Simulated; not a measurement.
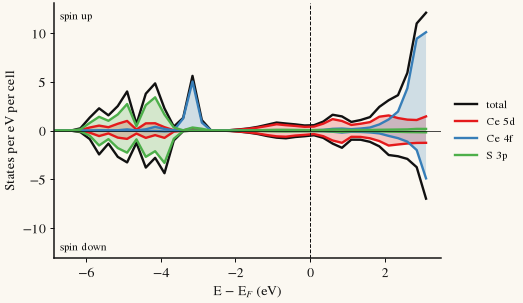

Density of states. Energies are counted from the Fermi level. The partial curves are projected on Löwdin-orthogonalised atomic shells. Spin-down states are drawn negative.

System: CeS, space group Fm-3m (No. 225), 4 atoms in the cell.

```cif
data_structure
_symmetry_space_group_name_H-M 'Fm-3m'
_symmetry_Int_Tables_number 225
_cell_length_a 5.6222
_cell_length_b 5.6222
_cell_length_c 5.6222
_cell_angle_alpha 90.000
_cell_angle_beta 90.000
_cell_angle_gamma 90.000
_cell_volume 177.71
loop_
_atom_site_label
_atom_site_type_symbol
_atom_site_symmetry_multiplicity
_atom_site_Wyckoff_symbol
_atom_site_fract_x
_atom_site_fract_y
_atom_site_fract_z
_atom_site_occupancy
S1 S 4 b 0.50000 0.00000 0.00000 1
Ce1 Ce 4 a 0.00000 0.00000 0.00000 1
```

Level of theory: DFT with PBE, PAW plane waves, Ueff = 5.84 eV on Ce f, spin-polarised, 3×6×6 k mesh, 420 eV cutoff, Fermi-Dirac smearing of 0.1 eV.

Question: Metal or insulator, and how many states lie at the Fermi level?

Answer: It is a metal. The density of states at the Fermi level is about 1.1 per eV and cell (mean within 0.25 eV), or 0.27 per atom.

Question: Is the cell magnetic? Give the net moment.

Answer: The two spin channels differ: the cell has a net moment of 2.1 μB, with spin up in the majority.

Question: How spin-polarised are the states at the Fermi level?

Answer: At the Fermi level spin up gives about 0.54 and spin down about 0.52 states per eV, a polarisation (up − down)/(up + down) of about 0.0.

Question: What carries the states at the Fermi level?

Answer: By projected weight, the states within 0.3 eV of the Fermi level are Ce 5d (80 %).

The run may have settled in a state above the lowest, so this need not be the ground state. The structure was built from a prototype or by substitution, so it need not be a known phase. The cell is at 12 GPa in this functional.

Run time: the run behind this (4 atoms in its input) took 1.9 min of wall time on one thread (processor not recorded). The program was a development build.
